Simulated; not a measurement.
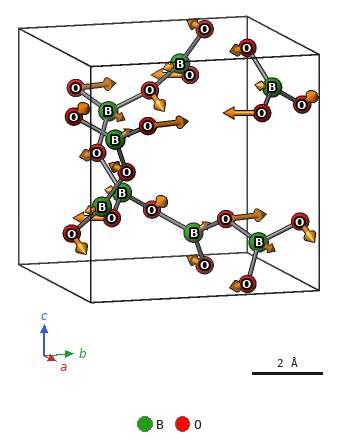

The lowest optical mode of crystalline B2O3 (a generated structure), space group I2₁3 (No. 199), at the zone centre. The orange arrows are the displacements of the atoms (eigenvector over the root of the mass), of arbitrary overall length and sign. The picture is a ball-and-stick view of the conventional cell (2 times the calculation's cell), seen slightly off an axis. Lengths and directions refer to the drawn axes.

Theory: DFT PBE, scalar-relativistic, plane waves, PAW.

Input file:
```yaml
crystal:
  lattice:
    - [-3.4549949419, 3.4549949419, 3.4549949419]
    - [3.4549949419, -3.4549949419, 3.4549949419]
    - [3.4549949419, 3.4549949419, -3.4549949419]
  atoms:
    - { symbol: B, position: [0.6861596206, 0.6861596206, 0.6861596206] }
    - { symbol: B, position: [0.0, 0.8138403794, 0.5] }
    - { symbol: B, position: [0.5, 0.0, 0.8138403794] }
    - { symbol: B, position: [0.8138403794, 0.5, 0.0] }
    - { symbol: O, position: [0.7647624188, 0.75, 0.5147624188] }
    - { symbol: O, position: [0.5147624188, 0.7647624188, 0.75] }
    - { symbol: O, position: [0.75, 0.5147624188, 0.7647624188] }
    - { symbol: O, position: [0.25, 0.9852375812, 0.7352375812] }
    - { symbol: O, position: [0.9852375812, 0.7352375812, 0.25] }
    - { symbol: O, position: [0.7352375812, 0.25, 0.9852375812] }
basis:
  ecutwfc: 420
kpoints:
  mp_grid: { grid: [6, 6, 6] }
hamiltonian:
  xc: pbe
scf:
  occupations: { method: fixed }
output:
  eigenvalues: true
phonons:
  method: dfpt
  dielectric: true
  rigid_motions: translations
  eigenvectors: true
  qmesh: [2, 2, 2]
  temperatures: { t_max: 1000, t_step: 100 }
  qpath:
    path:
      - [[0.0, 0.0, 0.0], [0.5, -0.5, 0.5], [0.0, 0.0, 0.5], [0.0, 0.0, 0.0], [0.25, 0.25, 0.25], [0.5, -0.5, 0.5]]
      - [[0.25, 0.25, 0.25], [0.0, 0.0, 0.5]]
    npoints: 8
```

Run as
```bash
dft run input.yaml --threads 4 --pin off --max-ram 8192MiB --backend cpu --events-out ev --progress --plain --runs-dir out
```

Frequencies are those without the non-analytic (LO–TO) term.

Question: Is this crystal at a minimum with respect to the drawn distortion?

Answer: Yes: this softest mode has a real frequency, and so have all others here. That speaks for this wave vector alone: the rest of the zone isn't judged here. This is the T mode (triply degenerate; one member of the set is drawn) at 116 cm⁻¹, the lowest optical level, infrared- and Raman-active by symmetry. It mainly bends the B–O bonds; the kinetic energy is shared as O 93 %, B 7 %. Its infrared intensity is 0.025 (D/Å)²/amu for the set.

The PBE phonon run behind this needed 6.3 min of wall time on 4 threads of Arm Neoverse V2, with a peak memory of 2.5 GiB. The host was shared, and the program was a development build.
